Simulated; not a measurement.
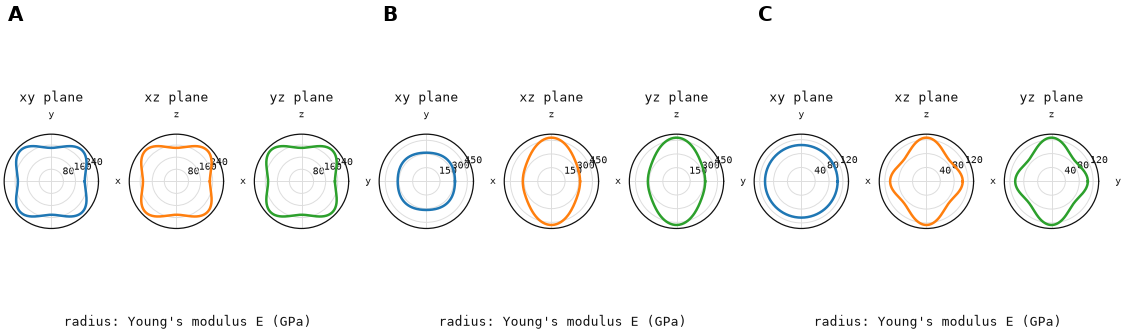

Each panel shows the Young's modulus as a function of direction in the xy, xz and yz planes for one of these solids: AlAs, P6_3mc (No. 186), 23.5 Å³/atom, ions relaxed; MgO, Fm-3m (No. 225), 9.6 Å³/atom, ions relaxed; SiC, P4_2/mnm (No. 136), 11.0 Å³/atom, ions relaxed.

How it was computed, with an electronic-structure code: elastic stress-strain coefficients at zero temperature from small strains of the given cell, Voigt order xx yy zz yz xz xy, Cartesian axes of the cell vectors; plane waves with PAW datasets, Γ-centred k mesh. Level: PBE, no spin polarisation.

Match the panels to the solids.

Answer. A is MgO (E along x, y, z: 222, 222, 222 GPa); B is SiC (E along x, y, z: 314, 314, 479 GPa); C is AlAs (E along x, y, z: 105, 105, 126 GPa).

Run times: 3 timed runs behind this (PBE elastic-constant; inputs of 2 to 8 atoms) took 14 s to 14 min of wall time each, on 1 to 4 threads of Arm Neoverse V1 or Arm Neoverse V2. The hosts were shared with other jobs. The program was a development build.
